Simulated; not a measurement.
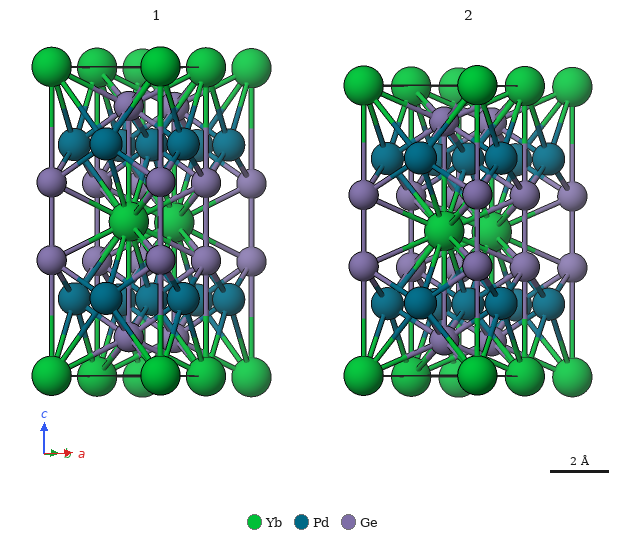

Two geometries of a crystal of YbGe2Pd2 (a generated structure, set up in I4/mmm) (coarse preliminary run), drawn at one scale. One is the start of a relaxation, the other its converged end. The picture is a ball-and-stick view of the conventional cell (2 times the calculation's cell), repeated 1 × 2 × 1 with one cell outlined, seen from a free direction. Lengths and directions refer to the drawn axes.

These are results of DFT PBE, scalar-relativistic, plane waves, PAW, not measurements. Settings: plane-wave cutoff 420 eV; k-point mesh 6 × 6 × 6; occupations gaussian; smearing width 0.1 eV; no spin polarisation; cell and atoms relaxed; force threshold 0.05 eV/Å; at most 80 steps.

Which geometry has the lower energy?

Structure 2 is the relaxed one. The largest moves relative to the cell, 0.029 Å, are those of Ge atoms. Pd and Yb stay in place. The drawn cell changes as follows: a = b 4.137 → 4.321 Å (+4.4 %), c 10.833 → 10.176 Å (−6.1 %); the volume changes by +2.5 %. Some distances before and after: Ge–Ge 2.730 → 2.506 Å, Ge–Yb 4.052 → 3.835 Å, Ge–Yb 3.228 → 3.302 Å, Pd–Yb 3.408 → 3.338 Å. The space group stays I4/mmm (No. 139). After 3 accepted moves (4 points after the start) the energy has fallen by 46.9 meV per atom. The largest force component goes from 1.2 to 0.014 eV/Å. The pressure goes from 3.97 to −0.26 GPa. At 1 point the geometry stayed and the basis and grid were re-selected for the new cell (energy shift of 0.2 meV per atom at most each time). Cost: 7.7 s on 8 threads of Intel(R) Xeon(R) 6975P-C (Granite Rapids) (shared host), peak memory 0.67 GiB.

Limits of the set-up: 4f states are treated without a Hubbard U.
